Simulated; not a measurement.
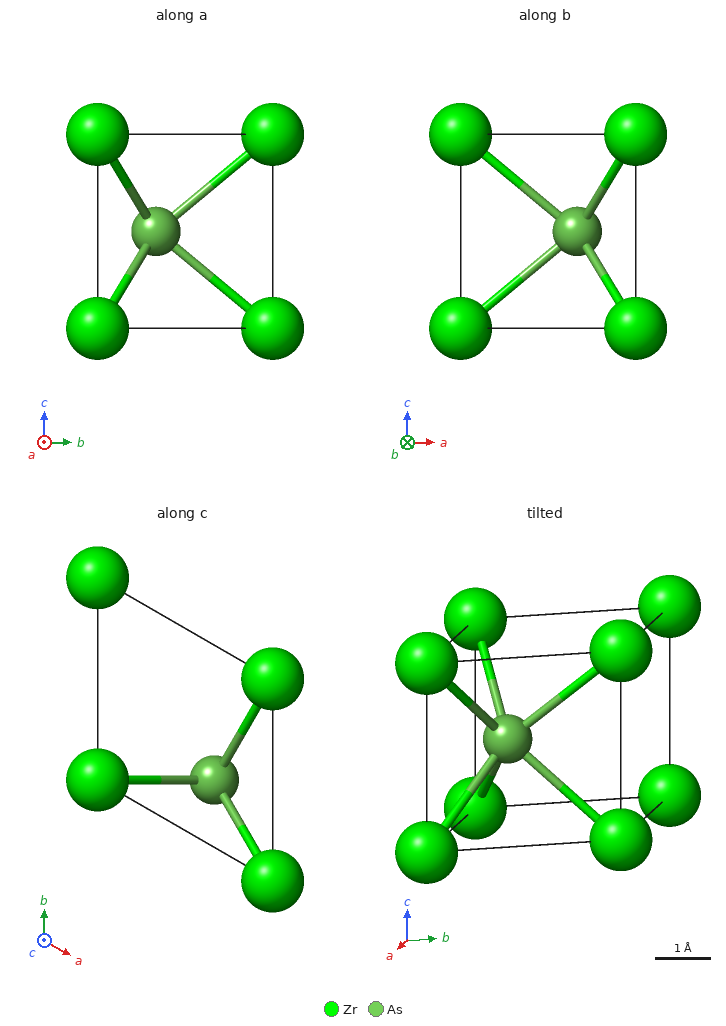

An orthographic ball-and-stick view of the structure, along the a axis, along the b axis, along the c axis and slightly off an axis. Thin lines show the conventional unit cell, with boundary atoms drawn in all their periodic places.

Lattice parameters: a = 3.6848 Å, b = 3.6848 Å, c = 3.5357 Å, α = 90.000°, β = 90.000°, γ = 120.000°.

> Record the structure as a CIF in P1 with every atom of the cell.

```cif
data_structure
_symmetry_space_group_name_H-M 'P 1'
_symmetry_Int_Tables_number 1
_cell_length_a 3.6848
_cell_length_b 3.6848
_cell_length_c 3.5357
_cell_angle_alpha 90.000
_cell_angle_beta 90.000
_cell_angle_gamma 120.000
_cell_volume 41.58
loop_
_atom_site_label
_atom_site_type_symbol
_atom_site_fract_x
_atom_site_fract_y
_atom_site_fract_z
_atom_site_occupancy
Zr1 Zr 0.0000 0.0000 0.0000 1
As1 As 0.6667 0.3333 0.5000 1
```

Its origin is a structure type filled with these elements by a generator (whether the compound takes this form wasn't checked). Earlier steps of the study, as a rule a relaxation of our own, may have changed the cell and positions, so they can lie some per cent off the listed ones. An electronic-structure calculation with the program was run on it.

The r2SCAN single point behind this (2 atoms in its input) took 8.1 s on 2 threads of Arm Neoverse V2, with a peak memory of 0.47 GiB. The command was `dft run input.yaml --threads 2 --pin off --max-ram 2662MiB --backend cpu --events-out ev --progress --plain --runs-dir out`. The host was shared, so the time is rough. The program was a development build.
